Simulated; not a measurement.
## Geometry relaxation of LaTe₂

System: LaTe₂ (P4/nmm, 6 atoms in the cell).
Method: DFT HSE06, scalar-relativistic, plane waves, PAW (unnamed code).

The run did not end well. It belongs to a series of runs on one base structure; here: volume × 0.980. Figures and captions count atoms from 1; the log counts them from 0 in places.

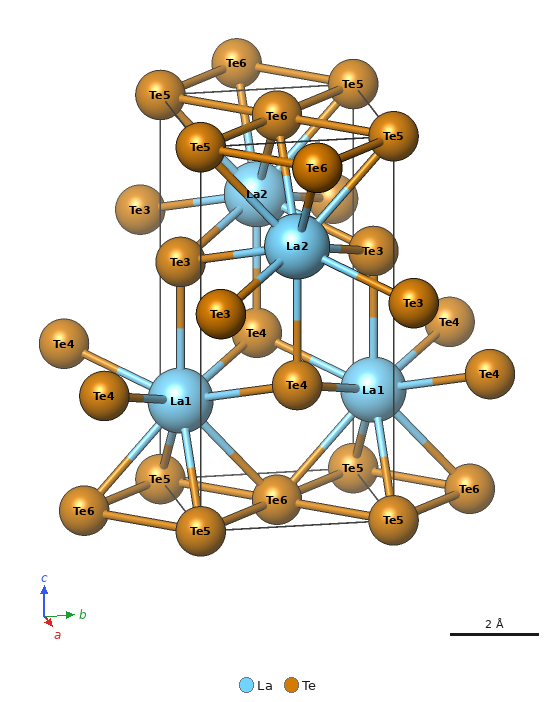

Figure 1. The starting structure (ball-and-stick view of the cell of the calculation, seen slightly off an axis; bonded neighbours outside the cell are drawn too; atoms are numbered from 1 in the order of the input). Near neighbours in the crystal (not all of them lie inside the picture): La has 9 Te at 3.30 to 3.36 Å; Te has 5 La at 3.30 to 3.31 Å; Te has 4 La at 3.36 Å and 4 Te at 3.19 Å.

Input
```yaml
crystal:
  lattice:
    - [4.5177891855, 0.0, 0.0]
    - [0.0, 4.5177891855, 0.0]
    - [0.0, 0.0, 9.1516260479]
  atoms:
    - { symbol: La, position: [0.5, 0.0, 0.2724725346] }
    - { symbol: La, position: [0.0, 0.5, 0.7275274654] }
    - { symbol: Te, position: [0.5, 0.0, 0.6334081753] }
    - { symbol: Te, position: [0.0, 0.5, 0.3665918247] }
    - { symbol: Te, position: [0.0, 0.0, 0.0] }
    - { symbol: Te, position: [0.5, 0.5, 0.0] }
basis:
  ecutwfc: 420
  ecutrho_ratio: 4
kpoints:
  mp_grid: { grid: [6, 6, 4] }
hamiltonian:
  xc: hse06
scf:
  occupations: { method: gaussian, width: 0.05 }
output:
  forces: true
  stress: true
  eigenvalues: true
relax:
  f_tol: 0.01
  max_steps: 40
  cell: { stress_tol: 0.1, fix: [volume] }
```

Machine: 4 threads of Arm Neoverse V1, 24 GiB of memory available, shared host.

Launch command:
```bash
dft run input.yaml --threads 4 --pin off --max-ram 8192MiB --backend cpu --events-out ev --progress --plain --runs-dir out
```

Output
```
Engine: dft, aarch64-unknown-linux-gnu
Pseudopotentials: kind: paw
Pseudopotential: La, paw, valence charge 11, recommended cutoff 420 eV (normal), La.paw
Pseudopotential: Te, paw, valence charge 16, recommended cutoff 420 eV (normal), Te.paw
Functional definition: HSE06
  parameter a = 0.25
  parameter omega = 0.11/bohr
  exchange = pbe_x - a*pbe_x_sr(omega) + a*exact_x_sr(omega)
  correlation = pbe_c
Crystal: 6 atoms, lattice volume = 186.789 Å³
Basis set: ecut = 420 eV, 3695 PW (Γ), exchange–correlation on 64×64×128 points (8 copies of the dense FFT grid, shifted against one another)
Bands: 52, of which v1, the nominal top of the filled ones, is band 43 counted from 1 (42 counted from 0)
Symmetry: 16 space group operations
Space group: P4/nmm (ITA 129), of the structure as read, at distance tolerance 5.7e-5 Å
k-points: 30 of 144
Non-local potential: La, projectors of the file, l = 0: 3, l = 1: 2, l = 2: 2, l = 3: 3
Non-local potential: Te, projectors of the file, l = 0: 2, l = 1: 2, l = 2: 2, l = 3: 2
PAW form: soft (Blöchl's): semilocal exchange-correlation on the pseudo side does not see the compensation charge
PAW frozen core: La, regenerated for the run's functional, and the local potential with it (the file was generated under x = pbe(κ = 0.804, μ = 0.2195149727645171), c = pbe(β = 0.06672455060314922))
PAW frozen core: Te, regenerated for the run's functional, and the local potential with it (the file was generated under x = pbe(κ = 0.804, μ = 0.2195149727645171), c = pbe(β = 0.06672455060314922))
PAW one-centre angular grid: La, 590 points (default); XC on 64 Gauss nodes
PAW one-centre angular grid: Te, 590 points (default); XC on 64 Gauss nodes
Initial density: superposition of atomic densities (neutral atoms: chi_scale 0, normalization atom), corrected by the library's trained network
Initial wavefunctions: pseudopotential atomic-orbital guess
Functional: x = pbe(κ = 0.804, μ = 0.2195149727645171), c = pbe(β = 0.06672455060314922), warm-up for x = pbe(κ = 0.804, μ = 0.2195149727645171) + 0.25 (exact − pbe) at short range (hse, ω = 0.20786987370883472 Å⁻¹), c = pbe(β = 0.06672455060314922); HSE06 as pw.x's `hse` composes it (authors' and Libxc's form: `xc: wpbeh`)
SCF iter   1: F=—  HF=-40428.366483 eV  |F-HF|=—  |Δ(HF+E_count)|=         —  Δρ=3.67e-3  dr2=2.22e-2  ethr=1.77e-3  ⟨swp⟩=5.9  Hψ=6654  notcnv=0
preconditioner: auto → none  [insulator: Δε(μ)=0.072 eV  Ē_g=9.850 eV  σ=0.050 eV  W_gap=0.55  n_scr=38 (ndim 8)  ℏωp=17.6 eV  f_vac=0.000  D(μ)=1.88/eV (n_scr^D=2)]
SCF iter   2: F=—  HF=-40428.375956 eV  |F-HF|=—  |Δ(HF+E_count)|=   9.47e-3  Δρ=2.13e-3  dr2=1.19e-2  ethr=2.59e-5  ⟨swp⟩=7.9  Hψ=5728  notcnv=0  defer=10
SCF iter   3: F=—  HF=-40428.375603 eV  |F-HF|=—  |Δ(HF+E_count)|=   3.54e-4  Δρ=1.36e-3  dr2=3.26e-3  ethr=1.38e-5  ⟨swp⟩=6.7  Hψ=4604  notcnv=0  defer=1
SCF iter   4: F=—  HF=-40428.377066 eV  |F-HF|=—  |Δ(HF+E_count)|=   1.46e-3  Δρ=7.68e-4  dr2=2.29e-3  ethr=3.79e-6  ⟨swp⟩=5.6  Hψ=4099  notcnv=0  defer=2
iter 5 solved again at ethr=1.87e-7 eV; its pass at ethr=2.66e-6 eV (dr2=1.61e-4 eV) is discarded
SCF iter   5: F=—  HF=-40428.377193 eV  |F-HF|=—  |Δ(HF+E_count)|=   1.27e-4  Δρ=2.76e-4  dr2=1.20e-4  ethr=1.87e-7  ⟨swp⟩=4.9  Hψ=6710  notcnv=0
eigensolver tolerance schedule: the retry pair's looser diagonalisation over-reported the residual by 0.34 of it (diagonalisation noise at 0.38 of the residual, at the tolerance the schedule requests for it); recorded, not acted on — ethr = c·dr2/N_el stays at c = 1.0e-1
SCF iter   6: F=—  HF=-40428.377282 eV  |F-HF|=—  |Δ(HF+E_count)|=   8.90e-5  Δρ=6.32e-5  dr2=3.35e-6  ethr=1.40e-7  ⟨swp⟩=5.1  Hψ=3464  notcnv=0
SCF iter   7: F=—  HF=-40428.377287 eV  |F-HF|=—  |Δ(HF+E_count)|=   4.88e-6  Δρ=1.30e-5  dr2=3.10e-7  ethr=3.89e-9  ⟨swp⟩=5.5  Hψ=4464  notcnv=0
SCF iter   8: F=—  HF=-40428.377365 eV  |F-HF|=—  |Δ(HF+E_count)|=   7.84e-5  Δρ=3.63e-6  dr2=1.42e-8  ethr=3.60e-10  ⟨swp⟩=5.1  Hψ=3837  notcnv=0
SCF iter   9: F=—  HF=-40428.377365 eV  |F-HF|=—  |Δ(HF+E_count)|=   3.18e-8  Δρ=1.41e-6  dr2=7.33e-9  ethr=1.65e-11  ⟨swp⟩=6.1  Hψ=4608  notcnv=0
SCF iter  10: F=—  HF=-40428.377365 eV  |F-HF|=—  |Δ(HF+E_count)|=  5.60e-10  Δρ=3.98e-7  dr2=3.31e-10  ethr=8.53e-12  ⟨swp⟩=5.0  Hψ=3395  notcnv=0
SCF iter  11: F=-40428.377365 eV  HF=-40428.377365 eV  |F-HF|=1.38e-10  |Δ(HF+E_count)|=  2.04e-10  Δρ=1.85e-7  dr2=1.57e-10  ethr=1.00e-12  ⟨swp⟩=5.3  Hψ=4283  notcnv=0
SCF 1 converged in 11 iterations: F = -40428.377365 eV  dr2 = 1.57e-10
  greatest PAW one-centre occupation: 0.998 electrons in one spin orbital (limit 2), on the Te atom at site 5 (counted from 0), in its partial waves of l = 2
Initial density: handed on by an earlier stage of this run
Initial wavefunctions: those handed on with the density
Functional: x = pbe(κ = 0.804, μ = 0.2195149727645171) + 0.25 (exact − pbe) at short range (hse, ω = 0.20786987370883472 Å⁻¹), c = pbe(β = 0.06672455060314922); HSE06 as pw.x's `hse` composes it (authors' and Libxc's form: `xc: wpbeh`)
Exchange kernel: α = 0.2500, screened, ω = 0.2079 Å⁻¹, Wigner–Seitz truncation, v(0) = 1046.9183 eV·Å³, q-mesh 6×6×4, nearest image of the exchange supercell L = 27.11 Å, pair-density grid 24×24×40, without the augmentation charges, whose exchange is taken in its separable form by FFT convolution over the k-point mesh (sized by the pseudopotential files, 32×32×64 at the most), smooth part of the exact exchange by density-matrix convolution
Frozen-core exchange: fock
iter 1 solved again at ethr=5.91e-5 eV; its pass at ethr=1.00e-1 eV (dr2=5.08e-2 eV) is discarded
SCF iter   1: F=—  HF=-40455.926934 eV  |F-HF|=—  |Δ(HF+E_count)|=         —  Δρ=6.82e-3  dr2=2.34e-1  ethr=5.91e-5  ⟨swp⟩=11.8  Hψ=9834  notcnv=1
eigensolver tolerance schedule calibrated: the retry pair's looser diagonalisation under-reported the residual by θ = 0.76 (0.24/decade); ethr = c·dr2/N_el runs at the constant in force after the calibration composes with the one it found (an armed cap, an earlier calibration), c = 1.8e-2
preconditioner: auto → none  [insulator: Δε(μ)=0.077 eV  Ē_g=8.776 eV  σ=0.050 eV  W_gap=0.57  n_scr=38 (ndim 8)  ℏωp=14.9 eV  f_vac=0.000  D(μ)=0.55/eV (n_scr^D=2)]
SCF iter   2: F=—  HF=-40455.842328 eV  |F-HF|=—  |Δ(HF+E_count)|=   8.46e-2  Δρ=2.33e-3  dr2=2.10e-2  ethr=4.45e-5  ⟨swp⟩=7.9  Hψ=5665  notcnv=0  defer=16
preconditioner: auto → Kerker (q_TF=auto, 2.397 Å⁻¹)  [metal: Δε(μ)=0.051 eV  Ē_g=8.324 eV  σ=0.050 eV  W_gap=0.49  n_scr=38 (ndim 8)  ℏωp=14.9 eV  f_vac=0.000  D(μ)=1.58/eV (n_scr^D=2)]
SCF iter   3: F=—  HF=-40455.873911 eV  |F-HF|=—  |Δ(HF+E_count)|=   3.16e-2  Δρ=1.76e-3  dr2=6.08e-3  ethr=3.95e-6  ⟨swp⟩=7.0  Hψ=5952  notcnv=0  defer=5
SCF iter   4: F=—  HF=-40455.872660 eV  |F-HF|=—  |Δ(HF+E_count)|=   1.25e-3  Δρ=1.07e-3  dr2=3.01e-3  ethr=1.25e-6  ⟨swp⟩=5.0  Hψ=4382  notcnv=0  defer=1
SCF iter   5: F=—  HF=-40455.871930 eV  |F-HF|=—  |Δ(HF+E_count)|=   7.30e-4  Δρ=1.92e-4  dr2=6.30e-4  ethr=6.07e-7  ⟨swp⟩=4.6  Hψ=4115  notcnv=0
SCF iter   6: F=—  HF=-40455.871829 eV  |F-HF|=—  |Δ(HF+E_count)|=   1.02e-4  Δρ=7.79e-5  dr2=3.49e-4  ethr=1.08e-7  ⟨swp⟩=4.9  Hψ=3745  notcnv=0
SCF iter   7: F=—  HF=-40455.874129 eV  |F-HF|=—  |Δ(HF+E_count)|=   2.30e-3  Δρ=2.77e-4  dr2=4.46e-4  ethr=2.64e-8  ⟨swp⟩=6.3  Hψ=5894  notcnv=0
SCF iter   8: F=-40455.873967 eV  HF=-40455.873971 eV  |F-HF|=4.36e-6  |Δ(HF+E_count)|=   1.58e-4  Δρ=5.13e-5  dr2=1.22e-5  ethr=2.64e-8  ⟨swp⟩=6.0  Hψ=4649  notcnv=0
SCF 2 stopped early in 8 iterations: F = -40455.873967 eV  dr2 = 1.22e-5
  Residual-converged pass: ⟨swp⟩=4.1  Hψ=5236  notcnv=0  max |occ|·‖R‖ = 6.0e-6 eV (tolerance 6.7e-6 eV)  dr2=1.22e-5  dr2_onsite=3.37e-8  max |Δocc| = 6.7e-9
hybrid outer 1: dexx = +4.195e-2 eV, tail = 2.76e-4 eV
Exchange kernel: α = 0.2500, screened, ω = 0.2079 Å⁻¹, Wigner–Seitz truncation, v(0) = 1046.9183 eV·Å³, q-mesh 6×6×4, nearest image of the exchange supercell L = 27.11 Å, pair-density grid 24×24×40, without the augmentation charges, whose exchange is taken in its separable form by FFT convolution over the k-point mesh (sized by the pseudopotential files, 32×32×64 at the most), smooth part of the exact exchange by density-matrix convolution
Frozen-core exchange: fock
SCF iter   1: F=—  HF=-40455.872458 eV  |F-HF|=—  |Δ(HF+E_count)|=         —  Δρ=3.86e-5  dr2=9.07e-6  ethr=1.60e-6  ⟨swp⟩=12.1  Hψ=4980  notcnv=0
preconditioner: auto → none  [insulator: Δε(μ)=0.138 eV  Ē_g=8.210 eV  σ=0.050 eV  W_gap=0.92  n_scr=38 (ndim 8)  ℏωp=14.9 eV  f_vac=0.000  D(μ)=0.84/eV (n_scr^D=2)]
SCF iter   2: F=—  HF=-40455.872459 eV  |F-HF|=—  |Δ(HF+E_count)|=   4.77e-7  Δρ=1.62e-5  dr2=6.29e-7  ethr=7.47e-9  ⟨swp⟩=5.3  Hψ=4357  notcnv=0
SCF iter   3: F=—  HF=-40455.872461 eV  |F-HF|=—  |Δ(HF+E_count)|=   2.16e-6  Δρ=5.80e-6  dr2=1.44e-7  ethr=4.37e-10  ⟨swp⟩=6.0  Hψ=5288  notcnv=0
SCF iter   4: F=—  HF=-40455.872461 eV  |F-HF|=—  |Δ(HF+E_count)|=   2.62e-8  Δρ=2.47e-6  dr2=6.43e-8  ethr=1.52e-10  ⟨swp⟩=4.2  Hψ=3933  notcnv=0
SCF iter   5: F=—  HF=-40455.872461 eV  |F-HF|=—  |Δ(HF+E_count)|=   1.31e-8  Δρ=7.99e-7  dr2=6.29e-9  ethr=5.95e-11  ⟨swp⟩=3.5  Hψ=3127  notcnv=0
SCF iter   6: F=—  HF=-40455.872461 eV  |F-HF|=—  |Δ(HF+E_count)|=   5.01e-8  Δρ=6.05e-7  dr2=1.51e-9  ethr=2.76e-12  ⟨swp⟩=6.1  Hψ=5549  notcnv=0  defer=1
SCF iter   7: F=-40455.872461 eV  HF=-40455.872461 eV  |F-HF|=6.55e-11  |Δ(HF+E_count)|=  4.22e-10  Δρ=1.39e-7  dr2=2.53e-10  ethr=1.69e-12  ⟨swp⟩=4.2  Hψ=3318  notcnv=0
SCF 3 stopped early in 7 iterations: F = -40455.872461 eV  dr2 = 2.53e-10
  Residual-converged pass: ⟨swp⟩=3.1  Hψ=3509  notcnv=0  max |occ|·‖R‖ = 7.7e-7 eV (tolerance 8.0e-7 eV)  dr2=2.51e-10  dr2_onsite=1.28e-11  max |Δocc| = 2.8e-12
hybrid outer 2: dexx = +2.492e-6 eV, tail = 2.46e-8 eV, Δε = 3.09e-3 eV (about 6.21e-5 eV left of the loop's levels), ΔF = 1.09e-2 eV/Å (tail 1.65e-3)
Exchange kernel: α = 0.2500, screened, ω = 0.2079 Å⁻¹, Wigner–Seitz truncation, v(0) = 1046.9183 eV·Å³, q-mesh 6×6×4, nearest image of the exchange supercell L = 27.11 Å, pair-density grid 24×24×40, without the augmentation charges, whose exchange is taken in its separable form by FFT convolution over the k-point mesh (sized by the pseudopotential files, 32×32×64 at the most), smooth part of the exact exchange by density-matrix convolution
Frozen-core exchange: fock
SCF iter   1: F=—  HF=-40455.872461 eV  |F-HF|=—  |Δ(HF+E_count)|=         —  Δρ=6.28e-7  dr2=1.71e-9  ethr=1.43e-10  ⟨swp⟩=17.6  Hψ=6293  notcnv=4
preconditioner: auto → none  [insulator: Δε(μ)=0.137 eV  Ē_g=8.197 eV  σ=0.050 eV  W_gap=0.92  n_scr=38 (ndim 8)  ℏωp=14.9 eV  f_vac=0.000  D(μ)=0.84/eV (n_scr^D=2)]
SCF iter   2: F=-40455.872461 eV  HF=-40455.872461 eV  |F-HF|=1.46e-11  |Δ(HF+E_count)|=  3.27e-10  Δρ=1.90e-7  dr2=1.01e-10  ethr=1.68e-12  ⟨swp⟩=5.0  Hψ=3846  notcnv=0
SCF 4 converged in 2 iterations: F = -40455.872461 eV  dr2 = 1.01e-10
  Residual-converged pass: ⟨swp⟩=3.8  Hψ=4188  notcnv=0  max |occ|·‖R‖ = 3.3e-7 eV (tolerance 3.3e-7 eV)  dr2=9.74e-11  dr2_onsite=1.42e-12  max |Δocc| = 2.5e-13
hybrid outer 3: dexx = +5.754e-10 eV, tail = 2.14e-10 eV, Δε = 2.01e-5 eV (about 2.81e-6 eV left of the loop's levels), ΔF = 3.40e-5 eV/Å (tail 9.19e-5)
relax step   1: F+E_penalty+E_count = -40455.87246090 eV  Δ(F+E_penalty+E_count) = +0.000e0 eV  max|allowed force component| = 1.093e-2 eV/Å  Δτ_max = 0.0000 Å  P = +1.275 GPa  Ω = 186.789 Å³  fix = [volume]  reactions: volume +1.275 GPa  (28 SCF iters, accepted)
memory has no room to carry the last step's orbitals: a solve on a fresh basis, or one after a rejected trial, starts without them
Basis set: ecut = 420 eV, 3687 PW (Γ), exchange–correlation on 64×64×128 points (8 copies of the dense FFT grid, shifted against one another)
Exchange kernel: α = 0.2500, screened, ω = 0.2079 Å⁻¹, Wigner–Seitz truncation, v(0) = 1046.9185 eV·Å³, q-mesh 6×6×4, nearest image of the exchange supercell L = 27.13 Å, pair-density grid 24×24×40, without the augmentation charges, whose exchange is taken in its separable form by FFT convolution over the k-point mesh (sized by the pseudopotential files, 32×32×64 at the most), smooth part of the exact exchange by density-matrix convolution
Frozen-core exchange: fock
iter 1 solved again at ethr=3.04e-6 eV; its pass at ethr=1.00e-1 eV (dr2=2.61e-3 eV) is discarded
SCF iter   1: F=—  HF=-40455.869302 eV  |F-HF|=—  |Δ(HF+E_count)|=         —  Δρ=3.70e-4  dr2=5.28e-4  ethr=3.04e-6  ⟨swp⟩=11.0  Hψ=9894  notcnv=0
preconditioner: auto → none  [insulator: Δε(μ)=0.139 eV  Ē_g=8.194 eV  σ=0.050 eV  W_gap=0.93  n_scr=38 (ndim 8)  ℏωp=14.9 eV  f_vac=0.000  D(μ)=0.83/eV (n_scr^D=2)]
SCF iter   2: F=—  HF=-40455.869145 eV  |F-HF|=—  |Δ(HF+E_count)|=   1.58e-4  Δρ=1.16e-4  dr2=1.87e-4  ethr=5.58e-7  ⟨swp⟩=4.0  Hψ=3742  notcnv=0
SCF iter   3: F=—  HF=-40455.869116 eV  |F-HF|=—  |Δ(HF+E_count)|=   2.83e-5  Δρ=5.03e-5  dr2=2.01e-4  ethr=1.62e-7  ⟨swp⟩=4.1  Hψ=3569  notcnv=0
SCF iter   4: F=—  HF=-40455.872582 eV  |F-HF|=—  |Δ(HF+E_count)|=   3.47e-3  Δρ=2.68e-4  dr2=1.72e-4  ethr=2.18e-8  ⟨swp⟩=6.1  Hψ=6557  notcnv=0  defer=11
SCF iter   5: F=—  HF=-40455.872505 eV  |F-HF|=—  |Δ(HF+E_count)|=   7.70e-5  Δρ=9.05e-5  dr2=1.44e-5  ethr=2.18e-8  ⟨swp⟩=4.7  Hψ=4498  notcnv=0
iter 6 solved again at ethr=3.32e-10 eV; its pass at ethr=1.59e-8 eV (dr2=2.85e-7 eV) is discarded
SCF iter   6: F=—  HF=-40455.872500 eV  |F-HF|=—  |Δ(HF+E_count)|=   5.87e-6  Δρ=1.40e-5  dr2=2.92e-6  ethr=3.32e-10  ⟨swp⟩=5.1  Hψ=7839  notcnv=0
eigensolver tolerance schedule: the retry pair's looser diagonalisation over-reported the residual by 0.23 of it (diagonalisation noise at 0.23 of the residual, at the tolerance the schedule requests for it); recorded, not acted on — ethr = c·dr2/N_el stays at c = 1.0e-1
SCF iter   7: F=—  HF=-40455.872527 eV  |F-HF|=—  |Δ(HF+E_count)|=   2.79e-5  Δρ=2.66e-5  dr2=2.00e-6  ethr=2.70e-10  ⟨swp⟩=6.1  Hψ=6202  notcnv=0  defer=2
SCF iter   8: F=-40455.872527 eV  HF=-40455.872527 eV  |F-HF|=1.78e-8  |Δ(HF+E_count)|=   8.53e-7  Δρ=3.18e-6  dr2=6.05e-8  ethr=2.70e-10  ⟨swp⟩=5.0  Hψ=4483  notcnv=0
SCF 5 stopped early in 8 iterations: F = -40455.872527 eV  dr2 = 6.05e-8
  Residual-converged pass: ⟨swp⟩=3.2  Hψ=3766  notcnv=0  max |occ|·‖R‖ = 6.3e-6 eV (tolerance 6.7e-6 eV)  dr2=6.05e-8  dr2_onsite=2.24e-9  max |Δocc| = 2.8e-10
hybrid outer 1: dexx = +3.761e-3 eV, tail = 2.10e-5 eV
Exchange kernel: α = 0.2500, screened, ω = 0.2079 Å⁻¹, Wigner–Seitz truncation, v(0) = 1046.9185 eV·Å³, q-mesh 6×6×4, nearest image of the exchange supercell L = 27.13 Å, pair-density grid 24×24×40, without the augmentation charges, whose exchange is taken in its separable form by FFT convolution over the k-point mesh (sized by the pseudopotential files, 32×32×64 at the most), smooth part of the exact exchange by density-matrix convolution
Frozen-core exchange: fock
SCF iter   1: F=—  HF=-40455.872596 eV  |F-HF|=—  |Δ(HF+E_count)|=         —  Δρ=1.24e-5  dr2=1.76e-7  ethr=1.22e-7  ⟨swp⟩=13.4  Hψ=4654  notcnv=0
preconditioner: auto → none  [insulator: Δε(μ)=0.140 eV  Ē_g=8.191 eV  σ=0.050 eV  W_gap=0.93  n_scr=38 (ndim 8)  ℏωp=14.9 eV  f_vac=0.000  D(μ)=0.83/eV (n_scr^D=2)]
SCF iter   2: F=—  HF=-40455.872596 eV  |F-HF|=—  |Δ(HF+E_count)|=   3.03e-7  Δρ=6.01e-6  dr2=2.34e-8  ethr=1.95e-10  ⟨swp⟩=5.3  Hψ=5560  notcnv=0  defer=3
SCF iter   3: F=—  HF=-40455.872596 eV  |F-HF|=—  |Δ(HF+E_count)|=   3.89e-9  Δρ=2.97e-6  dr2=5.94e-9  ethr=2.35e-11  ⟨swp⟩=2.8  Hψ=2898  notcnv=0  defer=1
SCF iter   4: F=—  HF=-40455.872596 eV  |F-HF|=—  |Δ(HF+E_count)|=   1.94e-8  Δρ=5.99e-7  dr2=1.16e-9  ethr=5.12e-12  ⟨swp⟩=5.2  Hψ=4271  notcnv=0  defer=6
SCF iter   5: F=-40455.872596 eV  HF=-40455.872596 eV  |F-HF|=7.28e-12  |Δ(HF+E_count)|=  3.49e-10  Δρ=9.82e-8  dr2=3.66e-11  ethr=1.28e-12  ⟨swp⟩=4.1  Hψ=3661  notcnv=0
SCF 6 converged in 5 iterations: F = -40455.872596 eV  dr2 = 3.66e-11
  Residual-converged pass: ⟨swp⟩=4.0  Hψ=4230  notcnv=0  max |occ|·‖R‖ = 3.2e-7 eV (tolerance 3.3e-7 eV)  dr2=4.05e-11  dr2_onsite=1.34e-12  max |Δocc| = 1.6e-12
hybrid outer 2: dexx = +1.358e-7 eV, tail = 6.06e-9 eV, Δε = 1.40e-3 eV (about 3.56e-5 eV left of the loop's levels), ΔF = 5.42e-3 eV/Å (tail 6.67e-4)
Exchange kernel: α = 0.2500, screened, ω = 0.2079 Å⁻¹, Wigner–Seitz truncation, v(0) = 1046.9185 eV·Å³, q-mesh 6×6×4, nearest image of the exchange supercell L = 27.13 Å, pair-density grid 24×24×40, without the augmentation charges, whose exchange is taken in its separable form by FFT convolution over the k-point mesh (sized by the pseudopotential files, 32×32×64 at the most), smooth part of the exact exchange by density-matrix convolution
Frozen-core exchange: fock
SCF iter   1: F=—  HF=-40455.872596 eV  |F-HF|=—  |Δ(HF+E_count)|=         —  Δρ=4.98e-7  dr2=3.48e-10  ethr=3.53e-11  ⟨swp⟩=18.6  Hψ=6096  notcnv=11
preconditioner: auto → none  [insulator: Δε(μ)=0.140 eV  Ē_g=8.189 eV  σ=0.050 eV  W_gap=0.93  n_scr=38 (ndim 8)  ℏωp=14.9 eV  f_vac=0.000  D(μ)=0.83/eV (n_scr^D=2)]
SCF iter   2: F=-40455.872596 eV  HF=-40455.872596 eV  |F-HF|=7.28e-12  |Δ(HF+E_count)|=  1.09e-10  Δρ=8.85e-8  dr2=1.18e-11  ethr=1.00e-12  ⟨swp⟩=3.1  Hψ=3398  notcnv=0
SCF 7 converged in 2 iterations: F = -40455.872596 eV  dr2 = 1.18e-11
  Residual-converged pass: ⟨swp⟩=3.9  Hψ=4116  notcnv=0  max |occ|·‖R‖ = 3.2e-7 eV (tolerance 3.3e-7 eV)  dr2=1.08e-11  dr2_onsite=3.01e-12  max |Δocc| = 2.9e-13
hybrid outer 3: dexx = +6.207e-11 eV, tail = 3.12e-11 eV, Δε = 2.43e-5 eV (about 2.65e-6 eV left of the loop's levels), ΔF = 6.96e-4 eV/Å (tail 1.51e-4)
```

What the run reported

```json
{"quantity": "outcome", "value": "stopped at the time limit"}
{"quantity": "space group (tolerance 0.01 Å)", "value": "P4/nmm (129)"}
{"quantity": "wall time", "value": "4.8 min (CPU time 17 min)"}
{"quantity": "peak memory", "value": "7.5 GiB"}
```

What went wrong

The run was cut off by its time limit, so the output is incomplete.
